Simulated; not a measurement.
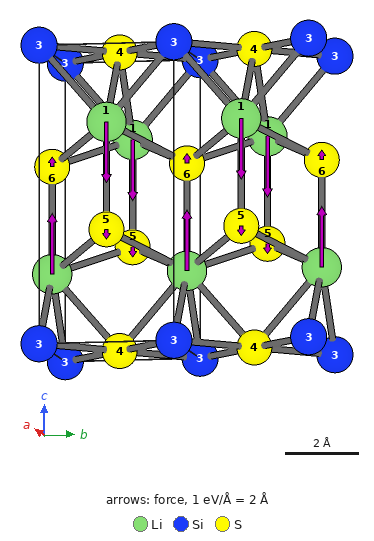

Starting geometry of crystalline Li2SiS3 (built on the Hf2CuSb3-115 type type) with the computed forces as purple arrows. Style: ball-and-stick. Shown: the cell of the calculation, repeated 1 × 2 × 1 with one cell outlined, from a free direction.

The calculation used DFT, PBEsol, plane waves, PAW.

Input file:
```yaml
crystal:
  lattice:
    - [3.76359313, 0.0, 0.0]
    - [0.0, 3.76359313, 0.0]
    - [0.0, 0.0, 8.25608879]
  atoms:
    - { symbol: Li, position: [0.0, 0.5, 0.737232] }
    - { symbol: Li, position: [0.5, 0.0, 0.262768] }
    - { symbol: Si, position: [0.0, 0.0, 0.0] }
    - { symbol: S, position: [0.5, 0.5, 0.0] }
    - { symbol: S, position: [0.0, 0.5, 0.3774] }
    - { symbol: S, position: [0.5, 0.0, 0.6226] }
kpoints:
  mp_grid: { grid: [6, 6, 4] }
hamiltonian:
  xc: pbesol
scf:
  occupations: { method: fermi_dirac, width: 0.03 }
relax:
  f_tol: 0.01
  cell: {}
  max_steps: 120
```

Command:
```bash
dft run input.yaml --threads 2 --pin off --max-ram 2211MiB --backend cpu --events-out ev --progress --plain --runs-dir out
```

Question: What follows when this structure is relaxed?

Answer: It isn't relaxed: the largest force vector, on Li atoms, is 0.85 eV/Å. The atoms end up moving mostly along the starting forces (cosine between the two patterns 0.91). The largest moves relative to the cell, 0.82 Å, are those of Li1 and Li2. Li2 goes along +c. By element the largest moves are Li 0.82 Å, S 0.57 Å. Si stays in place. The drawn cell changes as follows: a = b 3.764 → 3.462 Å (−8.0 %), c 8.256 → 7.654 Å (−7.3 %); the volume changes by −21.6 %. Among the contacts that change: Si3–S5 3.640 → 2.895 Å, S4–S5 3.640 → 2.895 Å, Li1–S5 2.971 → 2.504 Å, Li1–S4 2.872 → 3.317 Å. Among the angles between lasting bonds that change: S5–Li2–S5 140.8° → 156.5°, Li2–S5–Li2 140.8° → 156.5°, S5–Li2–S5 83.6° → 87.6°. The space group stays P-4m2 (No. 115). After 8 accepted moves (9 points after the start) the energy has fallen by 339 meV per atom. The largest force component goes from 0.85 to 0.0061 eV/Å. The pressure goes from −8.83 to 0.00 GPa. At 1 point the geometry stayed and the basis and grid were re-selected for the new cell (energy shift of 0.1 meV per atom at most each time). The run took 10 s on 2 threads of AMD EPYC 9R45 96-Core Processor (Zen 5) (shared host), peak memory 0.45 GiB.
